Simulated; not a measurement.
Band-structure calculation, with input and output: InGa3N4

System: InGa3N4 (I-42m, 8 atoms in the cell).
Method: DFT PBE, scalar-relativistic, plane waves, PAW, no spin polarisation.

The structure was made by a generator, so it may or may not be a known phase. Figures and captions count atoms from 1; the log counts them from 0 in places.

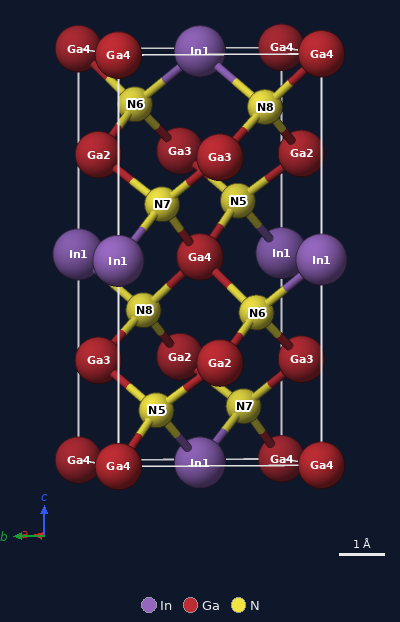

The structure (ball-and-stick view of the cell 2 times as large as that of the calculation, set on its symmetry axes, seen at an oblique angle; atoms are numbered from 1 in the order of the input). An atom can appear more than once, as a periodic image. Near neighbours in the periodic cell (some may lie outside the picture): In has 4 N at 2.16 Å; Ga has 4 N at 1.97 to 1.99 Å; N has 3 Ga at 1.97 to 1.99 Å and 1 In at 2.16 Å.

### Summary

```json
{"quantity": "outcome", "value": "converged"}
{"quantity": "space group (tolerance 0.01 Å)", "value": "I-42m (121)"}
{"quantity": "electrons treated", "value": "72"}
{"quantity": "free energy", "value": "−18485.1085 eV"}
{"quantity": "Fermi energy", "value": "9.701 eV"}
{"quantity": "gap on the k-point mesh", "value": "0.85 eV"}
{"quantity": "gap on the band path", "value": "0.85 eV"}
{"quantity": "pressure", "value": "−0.01 GPa"}
{"quantity": "largest force (length of the vector)", "value": "0.001 eV/Å"}
{"quantity": "hardware", "value": "1 thread of Intel Xeon @ 2.50GHz (Skylake/Cascade Lake), 189 GiB of memory available, shared host"}
{"quantity": "wall time", "value": "7.2 min"}
{"quantity": "peak memory", "value": "0.81 GiB"}
```

### The input
```yaml
crystal:
  lattice:
    - [-2.3393887698, 2.3393887698, 4.6533768524]
    - [2.3393887698, -2.3393887698, 4.6533768524]
    - [2.3393887698, 2.3393887698, -4.6533768524]
  atoms:
    - { symbol: In, position: [0.5, 0.5, 0.0] }
    - { symbol: Ga, position: [0.75, 0.25, 0.5] }
    - { symbol: Ga, position: [0.25, 0.75, 0.5] }
    - { symbol: Ga, position: [0.0, 0.0, 0.0] }
    - { symbol: "N", position: [0.8997347914, 0.3648149584, 0.0] }
    - { symbol: "N", position: [0.6351850416, 0.6351850416, 0.534919833] }
    - { symbol: "N", position: [0.3648149584, 0.8997347914, 0.0] }
    - { symbol: "N", position: [0.1002652086, 0.1002652086, 0.465080167] }
basis:
  ecutwfc: 420
kpoints:
  mp_grid: { grid: [8, 8, 8] }
  band_path:
    path:
      - [[0.0, 0.0, 0.0], [0.0, 0.0, 0.5], [0.25, 0.25, 0.25], [0.0, 0.5, 0.0], [0.0, 0.0, 0.0], [0.5, 0.5, -0.5], [0.31318418, 0.68681582, -0.31318418]]
      - [[-0.31318418, 0.31318418, 0.31318418], [0.0, 0.0, 0.0]]
      - [[0.0, 0.0, 0.5], [-0.12636836, 0.12636836, 0.5]]
      - [[0.5, 0.5, -0.12636836], [0.5, 0.5, -0.5]]
    npoints: 14
hamiltonian:
  xc: pbe
scf:
  occupations: { method: gaussian, width: 0.02 }
  n_extra_bands: 20
output:
  forces: true
  stress: true
  eigenvalues: true
  populations: true
  dos: { projected: true, de: 0.02, nscf_kmesh: { grid: [12, 12, 12] } }
  bader: true
  write_density: true
  write_potential: true
  elf: true
  volumetric_format: npy
```

Launched with:
```bash
dft run input.yaml --threads 1 --pin off --max-ram 2560MiB --backend cpu --events-out ev --progress --plain --runs-dir out
```

### Output
```
scf.n_extra_bands = 20 over 36 filled bands (N_el = 72.0): the run solves 56 bands
Engine: dft, x86_64-unknown-linux-gnu
Pseudopotentials: kind: paw
Pseudopotential: In, paw, valence charge 13, recommended cutoff 420 eV (normal), In.paw
Pseudopotential: Ga, paw, valence charge 13, recommended cutoff 420 eV (normal), Ga.paw
Pseudopotential: N, paw, valence charge 5, recommended cutoff 420 eV (normal), N.paw
Functional definition: PBE
  parameter kappa = 0.804
  parameter beta = 0.06672455060314922
  exchange = pbe_x(kappa = kappa, mu = beta*pi^2/3)
  correlation = pbe_c(beta = beta)
Crystal: 8 atoms, lattice volume = 101.867 Å³
Basis set: ecut = 420 eV, 1991 PW (Γ), exchange–correlation on 80×80×80 points (8 copies of the dense FFT grid, shifted against one another)
Bands: 56, of which v1, the nominal top of the filled ones, is band 36 counted from 1 (35 counted from 0)
Symmetry: 8 space group operations
Space group: I-42m (ITA 121), of the structure as read, at distance tolerance 4.7e-5 Å
k-points: 59 of 512 (time reversal used)
Non-local potential: In, projectors of the file, l = 0: 2, l = 1: 2, l = 2: 2, l = 3: 2
Non-local potential: Ga, projectors of the file, l = 0: 2, l = 1: 2, l = 2: 3, l = 3: 1
Non-local potential: N, projectors of the file, l = 0: 2, l = 1: 2, l = 2: 1
PAW form: soft (Blöchl's): semilocal exchange-correlation on the pseudo side does not see the compensation charge
PAW one-centre angular grid: In, 590 points (default); XC on 64 Gauss nodes
PAW one-centre angular grid: Ga, 590 points (default); XC on 64 Gauss nodes
PAW one-centre angular grid: N, 110 points (default); XC on 64 Gauss nodes
Initial density: superposition of atomic densities (neutral atoms: chi_scale 0, normalization atom), corrected by the library's trained network
Initial wavefunctions: pseudopotential atomic-orbital guess
Functional: x = pbe(κ = 0.804, μ = 0.2195149727645171), c = pbe(β = 0.06672455060314922)
SCF iter   1: F=—  HF=-18485.107816 eV  |F-HF|=—  |Δ(HF+E_count)|=         —  Δρ=1.66e-3  dr2=2.27e-3  ethr=1.77e-3  ⟨swp⟩=6.0  Hψ=13329  notcnv=0  defer=94
preconditioner: auto → Resta (q_TF=auto, 2.575 Å⁻¹)  ε∞=3.6  [insulator: Δε(μ)=0.836 eV  Ē_g=19.234 eV  σ=0.020 eV  W_gap=1.00  n_scr=30 (ndim 8)  ℏωp=31.2 eV  f_vac=0.002  D(μ)=0.00/eV (n_scr^D=0)  ε∞_Penn≈3.6]
SCF iter   2: F=—  HF=-18485.108396 eV  |F-HF|=—  |Δ(HF+E_count)|=   5.80e-4  Δρ=8.67e-4  dr2=6.31e-4  ethr=3.15e-6  ⟨swp⟩=2.0  Hψ=5782  notcnv=0  defer=439
SCF iter   3: F=—  HF=-18485.108540 eV  |F-HF|=—  |Δ(HF+E_count)|=   1.44e-4  Δρ=2.52e-4  dr2=3.80e-5  ethr=8.77e-7  ⟨swp⟩=2.0  Hψ=4360  notcnv=0  defer=439
SCF iter   4: F=—  HF=-18485.108510 eV  |F-HF|=—  |Δ(HF+E_count)|=   2.98e-5  Δρ=9.18e-5  dr2=5.88e-6  ethr=5.28e-8  ⟨swp⟩=2.0  Hψ=4553  notcnv=0  defer=439
SCF iter   5: F=—  HF=-18485.108512 eV  |F-HF|=—  |Δ(HF+E_count)|=   2.11e-6  Δρ=1.90e-5  dr2=3.61e-7  ethr=8.17e-9  ⟨swp⟩=2.0  Hψ=3146  notcnv=0  defer=439
SCF iter   6: F=-18485.108512 eV  HF=-18485.108512 eV  |F-HF|=3.54e-8  |Δ(HF+E_count)|=   2.43e-7  Δρ=7.46e-6  dr2=3.94e-8  ethr=1.39e-10  ⟨swp⟩=13.4  Hψ=22986  notcnv=0
SCF 1 converged in 6 iterations: F = -18485.108512 eV  dr2 = 3.94e-8
  greatest PAW one-centre occupation: 0.995 electrons in one spin orbital (limit 2), on the Ga atom at site 2 (counted from 0), in its partial waves of l = 2
```

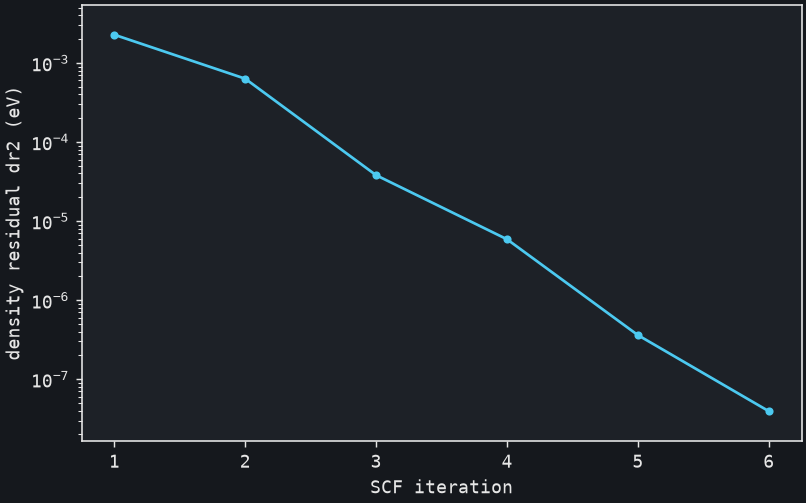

Convergence of the self-consistent field: density residual dr2 against the SCF iteration. The residual falls at every step.

```
NSCF: frozen V_eff on 130 k-points
NSCF: frozen V_eff on 163 k-points
SCF converged after 6 iterations
Free energy (F): -18485.108512 eV
Harris-Foulkes:  -18485.108512 eV  (|F-HF|=3.54e-8)
Internal energy: -18485.108512 eV  (E = F + TS)
E sigma→0 (E₀):  -18485.108512 eV
Fermi energy:    9.700665 eV
--- Per-component energies (eV) ---
  E_band       = -41.242881
  E_kinetic    = 1109.977616
  E_local      = -7239.594775  (includes V_loc(G=0)·N_el)
  E_nonlocal   = 1837.824049
  E_hartree    = 3232.525290
  E_xc         = -659.043154
  E_vxc        = -574.694609  (∫ρ·V_xc dr)
  E_paw        = -10646.307296  (= ΣΔE_a)
  E_vpaw       = -1639.808502  (= ΣTr[D̂ρ^β])
  E_aug_tail   = 0.000183  (compensation charges beyond the density's cutoff)
  E_ewald      = -6120.490425
  E_smearing   = -0.000000  (= −TS)
  E_closure    = -0.000000  (closes the sum)
  Σ components = -18485.108512   (vs F -18485.108512, Δ=0.00e0)
--- Forces (eV/Å), atoms counted from 1 ---
  atom   1  In    -0.00000000     0.00000000     0.00000000
  atom   2  Ga    -0.00000000     0.00000000     0.00000000
  atom   3  Ga    -0.00000000    -0.00000000     0.00000000
  atom   4  Ga    -0.00000000    -0.00000000    -0.00000000
  atom   5  N     -0.00084894     0.00084894     0.00041084
  atom   6  N      0.00084894     0.00084894    -0.00041084
  atom   7  N      0.00084894    -0.00084894     0.00041084
  atom   8  N     -0.00084894    -0.00084894    -0.00041084
  max |Σ_I F_I| component: 4.84e-17 eV/Å
--- Stress (GPa, compression-positive) ---
       -0.010059       0.000000       0.000000
        0.000000      -0.010059       0.000000
        0.000000       0.000000      -0.011518
  P = ⅓ Tr σ = -0.0105 GPa (-0.105 kbar)
--- Band table (eV; the first three rows and the last of 59) ---
  k-point 0: bands = ["-6.0799", "-5.4842", "-5.4632", "-5.4632", "-4.2206", "-4.2206", "-4.1972", "-4.1432", "-4.0862", "-4.0593", "-4.0504", "-4.0504", "-3.9959", "-3.9499", "-3.9497", "-3.8833", "-3.8651", "-3.8651", "-3.7778", "-3.7361", "-3.7303", "-2.0775", "-1.8220", "-1.8220", "3.3299", "3.4873", "4.5984", "5.8483", "5.8483", "5.8910", "5.9887", "6.8502", "6.8502", "9.1886", "9.2771", "9.2771", "10.1239", "12.5352", "15.2200", "15.2200", "15.2936", "16.9703", "17.0748", "18.5452", "18.5452", "18.8383", "19.0883", "19.5026", "19.5026", "20.1242", "20.8447", "22.1315", "22.1315", "23.5272", "23.7440", "25.9680"]
  k-point 1: bands = ["-6.0012", "-5.4823", "-5.4800", "-5.4590", "-4.2108", "-4.1813", "-4.1716", "-4.1315", "-4.0974", "-4.0908", "-4.0475", "-4.0387", "-3.9860", "-3.9586", "-3.9456", "-3.9039", "-3.8687", "-3.8627", "-3.8091", "-3.7376", "-3.7345", "-2.0202", "-1.9393", "-1.9272", "3.3445", "3.4521", "4.3688", "5.5887", "5.7989", "6.1164", "6.6321", "6.8621", "7.0957", "8.1483", "8.9954", "9.2348", "11.1356", "13.0323", "15.2119", "15.3696", "15.6436", "16.5411", "16.6258", "18.1986", "18.4257", "18.7663", "19.1730", "19.4751", "20.0792", "20.2947", "20.9949", "21.8238", "21.8577", "23.3876", "23.7594", "25.5634"]
  k-point 2: bands = ["-5.8276", "-5.5275", "-5.4928", "-5.4419", "-4.1849", "-4.1482", "-4.1416", "-4.1144", "-4.0939", "-4.0896", "-4.0351", "-4.0180", "-3.9803", "-3.9705", "-3.9298", "-3.9258", "-3.8775", "-3.8744", "-3.7762", "-3.7465", "-3.7259", "-2.2405", "-2.1445", "-1.9244", "3.1308", "3.2002", "4.0431", "5.3574", "6.2522", "6.6144", "6.7431", "7.1537", "7.7058", "7.7483", "8.3475", "9.0916", "12.3657", "13.9479", "14.9929", "15.1228", "15.7901", "16.0209", "16.6844", "17.8627", "18.2967", "18.6238", "19.3118", "19.5205", "19.7658", "20.4328", "20.7248", "21.2693", "21.9815", "23.9120", "24.0850", "24.3308"]
  k-point 58: bands = ["-5.7267", "-5.5510", "-5.4729", "-5.4729", "-4.1458", "-4.1458", "-4.1329", "-4.1190", "-4.1142", "-4.0092", "-4.0057", "-4.0057", "-3.9413", "-3.9269", "-3.9085", "-3.8611", "-3.8611", "-3.8249", "-3.7509", "-3.7258", "-3.5292", "-3.5216", "-2.0940", "-2.0940", "3.2586", "3.8136", "5.7520", "5.8638", "6.6528", "6.7471", "6.7471", "7.1379", "7.6078", "7.6078", "8.2344", "8.2344", "12.5899", "12.5899", "13.0001", "13.2688", "15.7204", "15.7568", "16.2729", "16.2780", "19.5535", "19.6947", "20.2086", "20.2086", "20.6675", "20.8596", "20.8596", "21.0973", "21.7678", "22.2623", "22.2623", "22.7973"]
--- Löwdin populations: 8 sites ---
  site symbol       q [e]
     0     In     12.0589
     1     Ga     12.2763
     2     Ga     12.2763
     3     Ga     12.2823
     4      N      5.7407
     5      N      5.7407
     6      N      5.7407
     7      N      5.7407
  spilling = 0.001990 (of n_electrons = 72.000000)
--- Bader charges: 8 sites ---
  site symbol  charge [e]  shift [e]
     0     In      1.4414     0.0016
     1     Ga      1.5296     0.0103
     2     Ga      1.5296     0.0103
     3     Ga      1.5336     0.0106
     4      N     -1.5086     0.0082
     5      N     -1.5086     0.0082
     6      N     -1.5086     0.0082
     7      N     -1.5086     0.0082
  estimated error of the sums over rays = 4.9e-4 e
```

### File populations.tsv
```
# site	symbol	l	j	q
# orbitals = lowdin
# n_electrons = 72.000000
# spilling = 0.001990
0	In	0_5S	-	0.795290
0	In	1_5P	-	1.291247
0	In	2_4D	-	9.972362
1	Ga	0_4S	-	0.854776
1	Ga	1_4P	-	1.440053
1	Ga	2_3D	-	9.981456
2	Ga	0_4S	-	0.854776
2	Ga	1_4P	-	1.440053
2	Ga	2_3D	-	9.981456
3	Ga	0_4S	-	0.848473
3	Ga	1_4P	-	1.453647
3	Ga	2_3D	-	9.980220
4	N	0_2S	-	1.453660
4	N	1_2P	-	4.287076
5	N	0_2S	-	1.453660
5	N	1_2P	-	4.287076
6	N	0_2S	-	1.453660
6	N	1_2P	-	4.287076
7	N	0_2S	-	1.453660
7	N	1_2P	-	4.287076
```

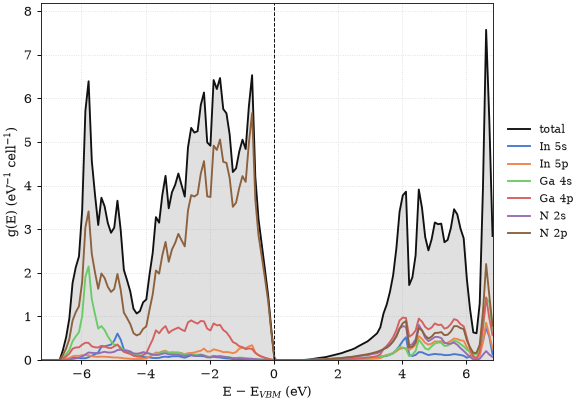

Density of states (projected on Löwdin-orthogonalised atomic shells), with energies from the valence-band top. There is a gap of 0.85 eV on the k-point mesh.

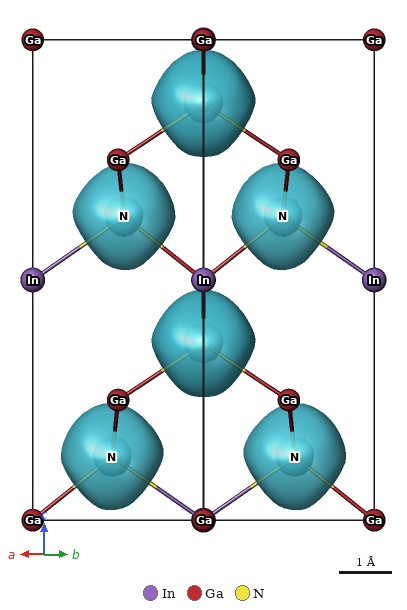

Isosurface of the electron localisation function at 0.6 (cyan), seen along [110]. Core shells and regions of very low density are left out. Sticks mark near contacts. The outline is the cell set on symmetry axes. Profiles from the grid: Ga–N (1.97 Å): the ELF is about 0.45 at the midpoint. In–N (2.16 Å): the ELF is about 0.25 at the midpoint. The fields are those of the smooth PAW valence density.

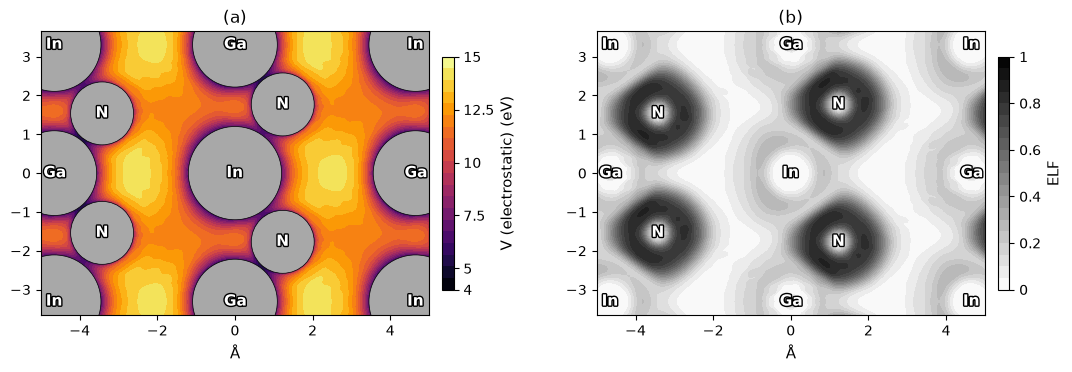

(a) electrostatic potential (local pseudopotential plus Hartree) felt by an electron; (b) electron localisation function on the (110) plane of the conventional cell. Grey discs, where drawn, cover atomic cores. Atoms in the plane: In, Ga and N. Ga–N (1.97 Å): the ELF is about 0.45 at the midpoint. In–N (2.16 Å): the ELF is about 0.25 at the midpoint. Outside the cores the potential energy rises away from the atoms and is highest about 1.8 Å from the nearest atoms; outside the discs it spans about 9 eV, and its zero is arbitrary.
